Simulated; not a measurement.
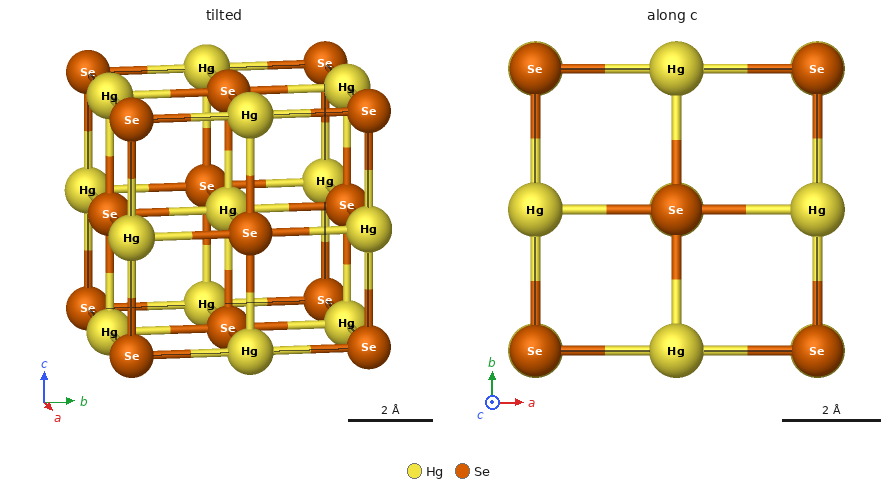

The image is a ball-and-stick drawing of a crystal, viewed slightly off an axis and along the c axis. The conventional unit cell is drawn as a box. Cell: a = 5.80 Å, b = 5.80 Å, c = 5.80 Å, α = 90.00°, β = 90.00°, γ = 90.00°.

The cell started as a random cell made by a generator, so it need not be a real form of the compound. Earlier steps of the study, as a rule a relaxation of our own, may have changed the cell and positions, so they can lie some per cent off the listed ones. The program was used for an electronic-structure calculation on it.

Question: What structure is drawn here?

Answer: The stoichiometry is HgSe. The space group is Fm-3m (No. 225); the lattice is face-centred cubic. The arrangement is known as rock salt (NaCl type). Content of the cell: 4 Hg, 4 Se (Z = 4). Hg is surrounded by six Se in an octahedral arrangement at about 2.9 Å. The neighbours of Se are six Hg in an octahedral arrangement at about 2.9 Å. The bonds build a three-dimensional framework.

Theory: DFT r2SCAN, scalar-relativistic, plane waves, PAW. Numerical settings: a plane-wave cutoff of 500 eV, k-points about 0.12 Å⁻¹ apart, Gaussian smearing of 0.1 eV, no spin polarisation.

Question: Is the electronic structure metallic or gapped?

Answer: No gap: in this calculation bands cross the Fermi level.

Question: What net charge does each kind of atom have (Bader)?

Answer: Hg +0.46 e; Se -0.46 e.

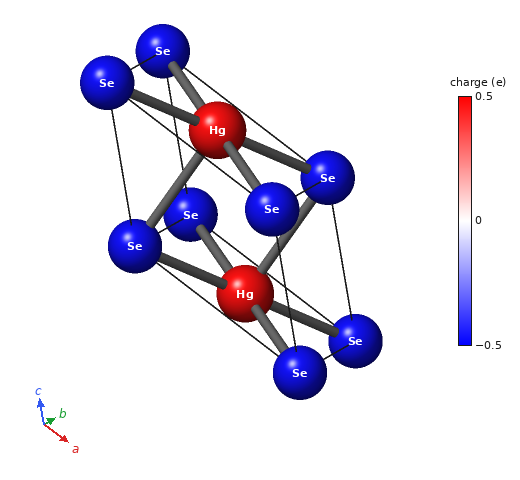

The atoms coloured by those charges. The run's cell of 2 atoms is drawn, so axes and origin can differ from the first picture.

Question: Do the forces and the stress vanish for this geometry?

Answer: No. All forces vanish to within 0.01 eV/Å. The pressure is -1.8 GPa, so the cell would contract.

The r2SCAN single point behind this (2 atoms in its input) needed 44 s of wall time on one thread of AMD EPYC 9R45 (Zen 5), with a peak memory of 1.1 GiB. Command: `dft run input.yaml --threads 1 --pin off --max-ram 2560MiB --backend cpu --events-out ev --progress --plain --runs-dir out`. The host was shared, and the program was a development build.
